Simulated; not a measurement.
## Sn$_{3}$O: geometry relaxation (part 2 of 2)

The same run, continued: Sn$_{3}$O (P6₃22, 8 atoms in the cell); DFT PBE, scalar-relativistic, plane waves, PAW, no spin polarisation; cutoff 420 eV, 6×6×6 k-mesh, Fermi–Dirac smearing of 0.15 eV. It belongs to a series of runs on one base structure; here: cell and atoms relaxed tightly for response.

Geometry of the input (Å; fractional positions):
```
6.0537  0.0000  0.0000
-3.0269  5.2427  0.0000
0.0000  0.0000  5.7848
Sn 0.3339  0.0000  0.0000
Sn 0.3339  0.3339  0.5000
Sn -0.0000  0.3339  0.0000
Sn 0.6661  0.0000  0.5000
Sn 0.6661  0.6661  0.0000
Sn -0.0000  0.6661  0.5000
O  0.3333  0.6667  0.2500
O  0.6667  0.3333  0.7500
```

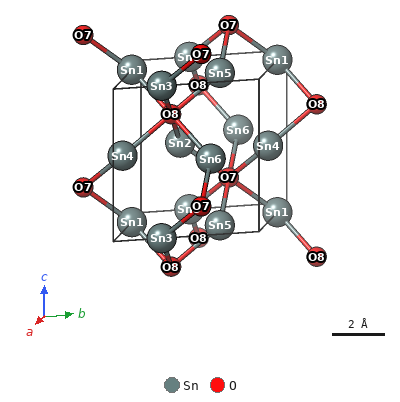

*The geometry at step 10 of the log (ball-and-stick view of the cell of the calculation, seen slightly off an axis; bonded neighbours outside the cell are drawn too; atoms are numbered from 1 in the order of the input).*

Output, continued:
```
--- Per-component energies (eV) ---
  E_band       = -529.156549
  E_kinetic    = 1459.038007
  E_local      = -5830.724334  (includes V_loc(G=0)·N_el)
  E_nonlocal   = -100.638448
  E_hartree    = 3443.707821
  E_xc         = -2444.248290
  E_vxc        = -764.656004  (∫ρ·V_xc dr)
  E_paw        = -25119.225298  (= ΣΔE_a)
  E_vpaw       = -2179.596056  (= ΣTr[D̂ρ^β])
  E_aug_tail   = 0.004645  (compensation charges beyond the density's cutoff)
  E_ewald      = -8684.744467
  E_smearing   = -0.314509  (= −TS)
  E_closure    = -0.000000  (closes the sum)
  Σ components = -37277.144873   (vs F -37277.144873, Δ=0.00e0)
--- Forces (eV/Å), atoms counted from 1 ---
  atom   1  Sn     0.00036823     0.00000000     0.00000000
  atom   2  Sn     0.00018411     0.00031890    -0.00000000
  atom   3  Sn    -0.00018411     0.00031890     0.00000000
  atom   4  Sn    -0.00036823    -0.00000000    -0.00000000
  atom   5  Sn    -0.00018411    -0.00031890    -0.00000000
  atom   6  Sn     0.00018411    -0.00031890     0.00000000
  atom   7  O     -0.00000000     0.00000000    -0.00000000
  atom   8  O      0.00000000    -0.00000000    -0.00000000
  max |Σ_I F_I| component: 1.62e-17 eV/Å
--- Stress (GPa, compression-positive) ---
        0.003193      -0.000000      -0.000000
       -0.000000       0.003193       0.000000
       -0.000000       0.000000       0.007104
  P = ⅓ Tr σ = 0.0045 GPa (0.045 kbar)
--- Band table (eV; the first three rows and the last of 28) ---
  k-point 0: bands = ["-11.5484", "-11.4969", "-11.4252", "-11.4185", "-11.4185", "-11.4125", "-11.4068", "-11.4068", "-11.3756", "-11.3756", "-11.3667", "-11.3667", "-11.3603", "-11.3603", "-11.3573", "-11.3548", "-11.3548", "-11.3541", "-11.3528", "-11.3390", "-11.3302", "-11.3302", "-11.3298", "-11.3298", "-11.3143", "-11.3143", "-11.3061", "-11.3034", "-11.2858", "-11.2858", "-8.1337", "-8.0209", "0.8471", "1.9138", "3.3829", "3.3829", "4.0157", "4.0157", "5.2546", "6.3723", "6.6815", "6.6815", "7.3561", "7.9090", "7.9090", "8.0541", "9.3121", "9.3121", "9.7823", "9.7823", "10.1955", "11.8052", "12.3558", "12.3558", "12.9188", "13.2340", "13.2340", "15.9558", "15.9558"]
  k-point 1: bands = ["-11.5394", "-11.4928", "-11.4242", "-11.4240", "-11.4181", "-11.4142", "-11.4136", "-11.4075", "-11.3793", "-11.3786", "-11.3714", "-11.3651", "-11.3641", "-11.3623", "-11.3618", "-11.3589", "-11.3525", "-11.3496", "-11.3474", "-11.3376", "-11.3319", "-11.3280", "-11.3223", "-11.3205", "-11.3159", "-11.3100", "-11.3090", "-11.3080", "-11.2886", "-11.2854", "-8.1247", "-8.0268", "0.8828", "1.7775", "3.3619", "3.5636", "3.8616", "4.2826", "5.2989", "5.9215", "6.4506", "6.9791", "7.1801", "7.3863", "8.2510", "8.5097", "8.9820", "9.0243", "9.8884", "10.5666", "10.6300", "11.4094", "12.2891", "12.6291", "12.6553", "13.3912", "13.5220", "16.0668", "16.0773"]
  k-point 2: bands = ["-11.5165", "-11.4860", "-11.4307", "-11.4253", "-11.4211", "-11.4194", "-11.4163", "-11.4128", "-11.3851", "-11.3851", "-11.3756", "-11.3732", "-11.3726", "-11.3723", "-11.3586", "-11.3572", "-11.3491", "-11.3487", "-11.3403", "-11.3338", "-11.3253", "-11.3190", "-11.3175", "-11.3172", "-11.3155", "-11.3154", "-11.3145", "-11.2988", "-11.2942", "-11.2869", "-8.1010", "-8.0443", "0.9962", "1.4841", "3.4605", "3.7483", "3.9203", "4.7020", "5.1460", "5.4567", "6.0810", "6.1723", "7.3045", "7.9366", "8.1291", "8.7935", "9.1022", "9.2613", "10.3777", "10.5273", "10.8005", "10.9328", "11.6969", "13.2813", "13.6812", "13.7977", "14.2311", "14.5395", "16.3834"]
  k-point 27: bands = ["-11.5315", "-11.5315", "-11.4459", "-11.4459", "-11.4417", "-11.4417", "-11.4240", "-11.4240", "-11.4007", "-11.4007", "-11.3757", "-11.3757", "-11.3518", "-11.3518", "-11.3403", "-11.3403", "-11.3354", "-11.3354", "-11.3316", "-11.3316", "-11.3219", "-11.3219", "-11.3071", "-11.3071", "-11.3016", "-11.3016", "-11.2917", "-11.2917", "-11.2869", "-11.2869", "-8.0584", "-8.0584", "1.8448", "1.8448", "2.1965", "2.1965", "3.8977", "3.8977", "5.4000", "5.4000", "6.3634", "6.3634", "8.0160", "8.0160", "9.4300", "9.4300", "9.9359", "9.9359", "10.4965", "10.4965", "12.2583", "12.2583", "12.4582", "12.4582", "13.9343", "13.9343", "14.1242", "14.1242", "15.5272"]
--- Relaxed structure (16 steps of the walk, 12 accepted, 3 SCFs on fresh bases) ---
  F+E_penalty+E_count = -37277.14487291 eV   max|allowed force component| = 3.682e-4 eV/Å   (the final SCF, on the basis selected at the relaxed cell)
  cell:  # Å, volume = 183.0997 Å³
    - [5.910679655710296, 2.818540104524425e-11, -2.5239862751273016e-34]
    - [-2.955339827879557, 5.1187987354628826, 9.901913032975671e-34]
    - [4.936304884195412e-33, 1.160234117531514e-33, 6.051765334823339]
  atoms:
    - { symbol: Sn, position: [0.3320199637990746, -5.475739805550737e-20, -2.571541973032398e-32] }
    - { symbol: Sn, position: [0.3320199637990747, 0.33201996379907467, 0.5] }
    - { symbol: Sn, position: [-2.7755575615628914e-17, 0.33201996379907467, 2.1282602265549693e-32] }
    - { symbol: Sn, position: [0.6679800362009255, -3.8469812017301984e-19, 0.5] }
    - { symbol: Sn, position: [0.6679800362009254, 0.6679800362009253, 5.380024837189781e-33] }
    - { symbol: Sn, position: [-4.74240416569612e-34, 0.6679800362009256, 0.5] }
    - { symbol: O, position: [0.3333333333333333, 0.6666666666666669, 0.25] }
    - { symbol: O, position: [0.666666666666667, 0.33333333333333337, 0.75] }
```

Trajectory as extended XYZ (Å, eV, eV/Å), 19 frames, from step=1 to step=19:
```
8
Lattice="6.0537 0.0000 0.0000 -3.0269 5.2427 0.0000 0.0000 0.0000 5.7848" Properties=species:S:1:pos:R:3:forces:R:3 step=1 energy=-37277.13729 pressure_GPa=0.14
Sn    2.0215    0.0000    0.0000   -0.0355   0.0000   0.0000
Sn    1.0107    1.7506    2.8924   -0.0178  -0.0308   0.0000
Sn   -1.0107    1.7506    0.0000    0.0178  -0.0308   0.0000
Sn    4.0323    0.0000    2.8924    0.0355   0.0000   0.0000
Sn    2.0161    3.4921    0.0000    0.0178   0.0308   0.0000
Sn   -2.0161    3.4921    2.8924   -0.0178   0.0308   0.0000
O     0.0000    3.4951    1.4462    0.0000   0.0000   0.0000
O     3.0269    1.7476    4.3386    0.0000   0.0000   0.0000
8
Lattice="6.0327 0.0000 0.0000 -3.0163 5.2244 0.0000 0.0000 0.0000 5.7881" Properties=species:S:1:pos:R:3:forces:R:3 step=2 energy=-37277.13339 pressure_GPa=0.08 accepted=F
Sn    1.9779    0.0000    0.0000    0.0819   0.0000   0.0000
Sn    0.9890    1.7129    2.8941    0.0409   0.0709   0.0000
Sn   -0.9890    1.7129    0.0000   -0.0409   0.0709   0.0000
Sn    4.0547    0.0000    2.8941   -0.0819   0.0000   0.0000
Sn    2.0274    3.5115    0.0000   -0.0409  -0.0709   0.0000
Sn   -2.0274    3.5115    2.8941    0.0409  -0.0709   0.0000
O     0.0000    3.4830    1.4470    0.0000   0.0000   0.0000
O     3.0163    1.7415    4.3411    0.0000   0.0000   0.0000
8
Lattice="6.0520 0.0000 0.0000 -3.0260 5.2412 0.0000 0.0000 0.0000 5.7996" Properties=species:S:1:pos:R:3:forces:R:3 step=3 energy=-37277.13816 pressure_GPa=-0.12
Sn    2.0107    0.0000    0.0000    0.0038   0.0000   0.0000
Sn    1.0053    1.7413    2.8998    0.0019   0.0033   0.0000
Sn   -1.0053    1.7413    0.0000   -0.0019   0.0033   0.0000
Sn    4.0413    0.0000    2.8998   -0.0038   0.0000   0.0000
Sn    2.0207    3.4999    0.0000   -0.0019  -0.0033   0.0000
Sn   -2.0207    3.4999    2.8998    0.0019  -0.0033   0.0000
O     0.0000    3.4941    1.4499    0.0000   0.0000   0.0000
O     3.0260    1.7471    4.3497    0.0000   0.0000   0.0000
8
Lattice="6.0417 0.0000 0.0000 -3.0208 5.2322 0.0000 0.0000 0.0000 5.8028" Properties=species:S:1:pos:R:3:forces:R:3 step=4 energy=-37277.13897 pressure_GPa=0.02
Sn    2.0046    0.0000    0.0000    0.0057   0.0000   0.0000
Sn    1.0023    1.7361    2.9014    0.0029   0.0049   0.0000
Sn   -1.0023    1.7361    0.0000   -0.0029   0.0049   0.0000
Sn    4.0370    0.0000    2.9014   -0.0057   0.0000   0.0000
Sn    2.0185    3.4962    0.0000   -0.0029  -0.0049   0.0000
Sn   -2.0185    3.4962    2.9014    0.0029  -0.0049   0.0000
O     0.0000    3.4882    1.4507    0.0000   0.0000   0.0000
O     3.0208    1.7441    4.3521    0.0000   0.0000   0.0000
8
Lattice="6.0335 0.0000 0.0000 -3.0168 5.2252 0.0000 0.0000 0.0000 5.8138" Properties=species:S:1:pos:R:3:forces:R:3 step=5 energy=-37277.13939 pressure_GPa=0.05
Sn    2.0015    0.0000    0.0000    0.0048   0.0000   0.0000
Sn    1.0007    1.7333    2.9069    0.0024   0.0042   0.0000
Sn   -1.0007    1.7333    0.0000   -0.0024   0.0042   0.0000
Sn    4.0320    0.0000    2.9069   -0.0048   0.0000   0.0000
Sn    2.0160    3.4919    0.0000   -0.0024  -0.0042   0.0000
Sn   -2.0160    3.4919    2.9069    0.0024  -0.0042   0.0000
O     0.0000    3.4835    1.4535    0.0000   0.0000   0.0000
O     3.0168    1.7417    4.3604    0.0000   0.0000   0.0000
8
Lattice="5.8498 0.0000 0.0000 -2.9249 5.0661 0.0000 0.0000 0.0000 6.0963" Properties=species:S:1:pos:R:3:forces:R:3 step=6 energy=-37277.13492 pressure_GPa=0.64 accepted=F
Sn    1.9314    0.0000    0.0000    0.0275   0.0000   0.0000
Sn    0.9657    1.6727    3.0481    0.0137   0.0238   0.0000
Sn   -0.9657    1.6727    0.0000   -0.0137   0.0238   0.0000
Sn    3.9184    0.0000    3.0481   -0.0275   0.0000   0.0000
Sn    1.9592    3.3935    0.0000   -0.0137  -0.0238   0.0000
Sn   -1.9592    3.3935    3.0481    0.0137  -0.0238   0.0000
O     0.0000    3.3774    1.5241    0.0000   0.0000   0.0000
O     2.9249    1.6887    4.5722    0.0000   0.0000   0.0000
8
Lattice="5.9801 0.0000 0.0000 -2.9901 5.1789 0.0000 0.0000 0.0000 5.9153" Properties=species:S:1:pos:R:3:forces:R:3 step=7 energy=-37277.14187 pressure_GPa=0.02
Sn    1.9841    0.0000    0.0000   -0.0002   0.0000   0.0000
Sn    0.9921    1.7183    2.9576   -0.0001  -0.0002   0.0000
Sn   -0.9921    1.7183    0.0000    0.0001  -0.0002   0.0000
Sn    3.9960    0.0000    2.9576    0.0002   0.0000   0.0000
Sn    1.9980    3.4606    0.0000    0.0001   0.0002   0.0000
Sn   -1.9980    3.4606    2.9576   -0.0001   0.0002   0.0000
O     0.0000    3.4526    1.4788    0.0000   0.0000   0.0000
O     2.9901    1.7263    4.4365    0.0000   0.0000   0.0000
8
Lattice="5.9045 0.0000 0.0000 -2.9523 5.1135 0.0000 0.0000 0.0000 6.0563" Properties=species:S:1:pos:R:3:forces:R:3 step=8 energy=-37277.14137 pressure_GPa=0.02 accepted=F
Sn    1.9572    0.0000    0.0000    0.0112   0.0000   0.0000
Sn    0.9786    1.6950    3.0281    0.0056   0.0097   0.0000
Sn   -0.9786    1.6950    0.0000   -0.0056   0.0097   0.0000
Sn    3.9473    0.0000    3.0281   -0.0112   0.0000   0.0000
Sn    1.9737    3.4185    0.0000   -0.0056  -0.0097   0.0000
Sn   -1.9737    3.4185    3.0281    0.0056  -0.0097   0.0000
O     0.0000    3.4090    1.5141    0.0000   0.0000   0.0000
O     2.9523    1.7045    4.5422    0.0000   0.0000   0.0000
8
Lattice="5.9573 0.0000 0.0000 -2.9787 5.1592 0.0000 0.0000 0.0000 5.9599" Properties=species:S:1:pos:R:3:forces:R:3 step=9 energy=-37277.14240 pressure_GPa=-0.00
Sn    1.9764    0.0000    0.0000    0.0008   0.0000   0.0000
Sn    0.9882    1.7117    2.9800    0.0004   0.0007   0.0000
Sn   -0.9882    1.7117    0.0000   -0.0004   0.0007   0.0000
Sn    3.9809    0.0000    2.9800   -0.0008   0.0000   0.0000
Sn    1.9904    3.4475    0.0000   -0.0004  -0.0007   0.0000
Sn   -1.9904    3.4475    2.9800    0.0004  -0.0007   0.0000
O     0.0000    3.4394    1.4900    0.0000   0.0000   0.0000
O     2.9787    1.7197    4.4699    0.0000   0.0000   0.0000
8
Lattice="5.9492 0.0000 0.0000 -2.9746 5.1522 0.0000 0.0000 0.0000 5.9742" Properties=species:S:1:pos:R:3:forces:R:3 step=10 energy=-37277.14250 pressure_GPa=0.01
Sn    1.9740    0.0000    0.0000   -0.0004   0.0000   0.0000
Sn    0.9870    1.7096    2.9871   -0.0002  -0.0003   0.0000
Sn   -0.9870    1.7096    0.0000    0.0002  -0.0003   0.0000
Sn    3.9752    0.0000    2.9871    0.0004   0.0000   0.0000
Sn    1.9876    3.4426    0.0000    0.0002   0.0003   0.0000
Sn   -1.9876    3.4426    2.9871   -0.0002   0.0003   0.0000
O     0.0000    3.4348    1.4936    0.0000   0.0000   0.0000
O     2.9746    1.7174    4.4807    0.0000   0.0000   0.0000
8
Lattice="5.9496 0.0000 0.0000 -2.9748 5.1525 0.0000 0.0000 0.0000 5.9778" Properties=species:S:1:pos:R:3:forces:R:3 step=11 energy=-37277.14237 pressure_GPa=-0.04 accepted=F
Sn    1.9741    0.0000    0.0000    0.0017   0.0000   0.0000
Sn    0.9871    1.7096    2.9889    0.0008   0.0015   0.0000
Sn   -0.9871    1.7096    0.0000   -0.0008   0.0015   0.0000
Sn    3.9755    0.0000    2.9889   -0.0017   0.0000   0.0000
Sn    1.9878    3.4429    0.0000   -0.0008  -0.0015   0.0000
Sn   -1.9878    3.4429    2.9889    0.0008  -0.0015   0.0000
O     0.0000    3.4350    1.4944    0.0000   0.0000   0.0000
O     2.9748    1.7175    4.4833    0.0000   0.0000   0.0000
8
Lattice="5.9488 0.0000 0.0000 -2.9744 5.1518 0.0000 0.0000 0.0000 5.9760" Properties=species:S:1:pos:R:3:forces:R:3 step=12 energy=-37277.14248 pressure_GPa=0.00
Sn    1.9739    0.0000    0.0000    0.0000   0.0000   0.0000
Sn    0.9869    1.7094    2.9880    0.0000   0.0000   0.0000
Sn   -0.9869    1.7094    0.0000    0.0000   0.0000   0.0000
Sn    3.9749    0.0000    2.9880    0.0000   0.0000   0.0000
Sn    1.9874    3.4423    0.0000    0.0000   0.0000   0.0000
Sn   -1.9874    3.4423    2.9880    0.0000   0.0000   0.0000
O     0.0000    3.4345    1.4940    0.0000   0.0000   0.0000
O     2.9744    1.7173    4.4820    0.0000   0.0000   0.0000
8
Lattice="5.9488 0.0000 0.0000 -2.9744 5.1518 0.0000 0.0000 0.0000 5.9760" Properties=species:S:1:pos:R:3:forces:R:3 step=13 energy=-37277.14408 pressure_GPa=0.01
Sn    1.9739    0.0000    0.0000   -0.0001   0.0000   0.0000
Sn    0.9869    1.7094    2.9880    0.0000  -0.0001   0.0000
Sn   -0.9869    1.7094    0.0000    0.0000  -0.0001   0.0000
Sn    3.9749    0.0000    2.9880    0.0001   0.0000   0.0000
Sn    1.9874    3.4423    0.0000    0.0000   0.0001   0.0000
Sn   -1.9874    3.4423    2.9880    0.0000   0.0001   0.0000
O     0.0000    3.4345    1.4940    0.0000   0.0000   0.0000
O     2.9744    1.7173    4.4820    0.0000   0.0000   0.0000
8
Lattice="5.9202 0.0000 0.0000 -2.9601 5.1271 0.0000 0.0000 0.0000 6.0288" Properties=species:S:1:pos:R:3:forces:R:3 step=14 energy=-37277.14486 pressure_GPa=0.02
Sn    1.9632    0.0000    0.0000    0.0067   0.0000   0.0000
Sn    0.9816    1.7002    3.0144    0.0034   0.0058   0.0000
Sn   -0.9816    1.7002    0.0000   -0.0034   0.0058   0.0000
Sn    3.9570    0.0000    3.0144   -0.0067   0.0000   0.0000
Sn    1.9785    3.4269    0.0000   -0.0034  -0.0058   0.0000
Sn   -1.9785    3.4269    3.0144    0.0034  -0.0058   0.0000
O     0.0000    3.4180    1.5072    0.0000   0.0000   0.0000
O     2.9601    1.7090    4.5216    0.0000   0.0000   0.0000
8
Lattice="5.9197 0.0000 0.0000 -2.9598 5.1266 0.0000 0.0000 0.0000 6.0335" Properties=species:S:1:pos:R:3:forces:R:3 step=15 energy=-37277.14481 pressure_GPa=0.00
Sn    1.9647    0.0000    0.0000    0.0017   0.0000   0.0000
Sn    0.9823    1.7015    3.0167    0.0008   0.0015   0.0000
Sn   -0.9823    1.7015    0.0000   -0.0008   0.0015   0.0000
Sn    3.9550    0.0000    3.0167   -0.0017   0.0000   0.0000
Sn    1.9775    3.4251    0.0000   -0.0008  -0.0015   0.0000
Sn   -1.9775    3.4251    3.0167    0.0008  -0.0015   0.0000
O     0.0000    3.4177    1.5084    0.0000   0.0000   0.0000
O     2.9598    1.7089    4.5251    0.0000   0.0000   0.0000
8
Lattice="5.9189 0.0000 0.0000 -2.9595 5.1259 0.0000 0.0000 0.0000 6.0355" Properties=species:S:1:pos:R:3:forces:R:3 step=16 energy=-37277.14480 pressure_GPa=0.00
Sn    1.9650    0.0000    0.0000   -0.0002   0.0000   0.0000
Sn    0.9825    1.7017    3.0177   -0.0001  -0.0002   0.0000
Sn   -0.9825    1.7017    0.0000    0.0001  -0.0002   0.0000
Sn    3.9539    0.0000    3.0177    0.0002   0.0000   0.0000
Sn    1.9770    3.4242    0.0000    0.0001   0.0002   0.0000
Sn   -1.9770    3.4242    3.0177   -0.0001   0.0002   0.0000
O     0.0000    3.4173    1.5089    0.0000   0.0000   0.0000
O     2.9595    1.7086    4.5266    0.0000   0.0000   0.0000
8
Lattice="5.9189 0.0000 0.0000 -2.9595 5.1259 0.0000 0.0000 0.0000 6.0355" Properties=species:S:1:pos:R:3:forces:R:3 step=17 energy=-37277.14481 pressure_GPa=0.00
Sn    1.9650    0.0000    0.0000   -0.0003   0.0000   0.0000
Sn    0.9825    1.7017    3.0177   -0.0001  -0.0002   0.0000
Sn   -0.9825    1.7017    0.0000    0.0001  -0.0002   0.0000
Sn    3.9539    0.0000    3.0177    0.0003   0.0000   0.0000
Sn    1.9770    3.4242    0.0000    0.0001   0.0002   0.0000
Sn   -1.9770    3.4242    3.0177   -0.0001   0.0002   0.0000
O     0.0000    3.4173    1.5089    0.0000   0.0000   0.0000
O     2.9595    1.7086    4.5266    0.0000   0.0000   0.0000
8
Lattice="5.9107 0.0000 0.0000 -2.9553 5.1188 0.0000 0.0000 0.0000 6.0518" Properties=species:S:1:pos:R:3:forces:R:3 step=18 energy=-37277.14488 pressure_GPa=0.00
Sn    1.9625    0.0000    0.0000    0.0004   0.0000   0.0000
Sn    0.9812    1.6995    3.0259    0.0002   0.0003   0.0000
Sn   -0.9812    1.6995    0.0000   -0.0002   0.0003   0.0000
Sn    3.9482    0.0000    3.0259   -0.0004   0.0000   0.0000
Sn    1.9741    3.4193    0.0000   -0.0002  -0.0003   0.0000
Sn   -1.9741    3.4193    3.0259    0.0002  -0.0003   0.0000
O     0.0000    3.4125    1.5129    0.0000   0.0000   0.0000
O     2.9553    1.7063    4.5388    0.0000   0.0000   0.0000
8
Lattice="5.9107 0.0000 0.0000 -2.9553 5.1188 0.0000 0.0000 0.0000 6.0518" Properties=species:S:1:pos:R:3:forces:R:3 step=19 energy=-37277.14487 pressure_GPa=0.00
Sn    1.9625    0.0000    0.0000    0.0004   0.0000   0.0000
Sn    0.9812    1.6995    3.0259    0.0002   0.0003   0.0000
Sn   -0.9812    1.6995    0.0000   -0.0002   0.0003   0.0000
Sn    3.9482    0.0000    3.0259   -0.0004   0.0000   0.0000
Sn    1.9741    3.4193    0.0000   -0.0002  -0.0003   0.0000
Sn   -1.9741    3.4193    3.0259    0.0002  -0.0003   0.0000
O     0.0000    3.4125    1.5129    0.0000   0.0000   0.0000
O     2.9553    1.7063    4.5388    0.0000   0.0000   0.0000
```

Summary:

| quantity | value |
| --- | --- |
| outcome | converged |
| space group (tolerance 0.01 Å) | P6₃22 (182) |
| electrons treated | 96 |
| free energy | −37277.1449 eV |
| Fermi energy | 10.219 eV |
| gap on the k-point mesh | none (metallic) |
| pressure | 0.00 GPa |
| final volume | 183.10 Å³ |
| largest force (length of the vector) at the end | under 0.001 eV/Å |
| final cell | a = 5.911 Å, b = 5.911 Å, c = 6.052 Å, α = 90.00°, β = 90.00°, γ = 120.00° |
| wall time | 2 min (CPU time 7.9 min) |
| peak memory | 0.66 GiB |

Notes:

Results are sensitive to the k-point mesh.

Hardware used: 2 threads of Intel Xeon 6975P-C (Granite Rapids). The host was shared with other jobs. The program was a development build.
